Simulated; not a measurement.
System: CdI2-type MgCl2, space group P-3m1 (No. 164), 3 atoms in the cell, relaxed with r2SCAN+rVV10; a = 3.622 Å, c = 5.829 Å (hexagonal axes). Starting point: PBE, built-in PAW set, no spin polarisation, no spin-orbit coupling, 6×6×2 k mesh, 420 eV cutoff, fixed occupations. Many-body step: G0W0 with empty bands 107, screening cutoff 80 eV and frequency treatment contour deformation.

In PBE the smallest gap over these k points is 5.55 eV, with direct gaps of 5.55 eV at Γ, 7.04 eV at A and 7.33 eV at M.

What does G0W0 give?

Over the k points that were corrected, the smallest gap goes from 5.55 eV in PBE (direct at Γ) to 7.91 eV in G0W0 (direct at Γ), a change of +2.36 eV (+42 %). Counted from the valence top, the lowest empty level moves by +2.36 eV at Γ, +2.59 eV at A and +2.61 eV at M; over the 12 points that were corrected the shifts run from +2.36 to +3.01 eV: a spread of 0.65 eV on a mean of 2.68 eV, so one scissor shift doesn't describe this level. The top filled level also moves against the valence top, by −0.17 eV at K. The quasiparticle weight (renormalisation factor) lies between 0.80 and 0.85 for the top filled and first empty levels.

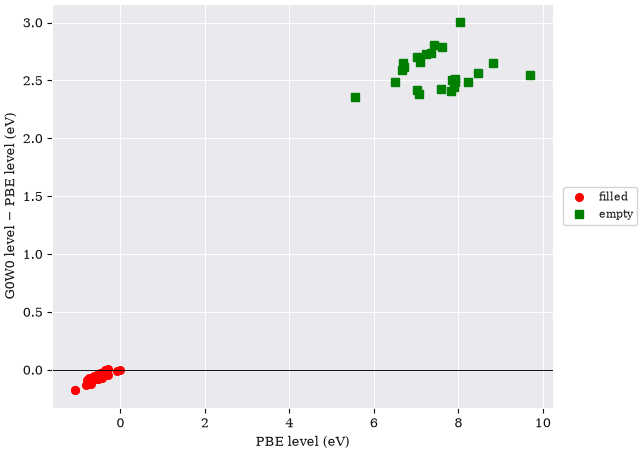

Change of each level from PBE to G0W0 against its PBE energy, both sets counted from their own valence top.

| k point | PBE direct gap (eV) | G0W0 direct gap (eV) |
| --- | --- | --- |
| Γ | 5.55 | 7.91 |
| A | 7.04 | 9.64 |
| M | 7.33 | 9.99 |

The k mesh is coarse (spacing up to 0.54 Å⁻¹), so the values aren't converged. The usual form of MgCl2 is layered (CdCl2-type). Bands, cutoffs and mesh are finite, so these values aren't at the basis limit.

The run behind this (3 atoms in its input) needed 24 s of wall time on 2 threads of Arm Neoverse V1, with a peak memory of 0.33 GiB. Launch command: `dft run input.yaml --threads 2 --pin off --max-ram 3686MiB --backend cpu --events-out ev --progress --plain --runs-dir out`. The host was shared, so the time is rough. The program was a development build.
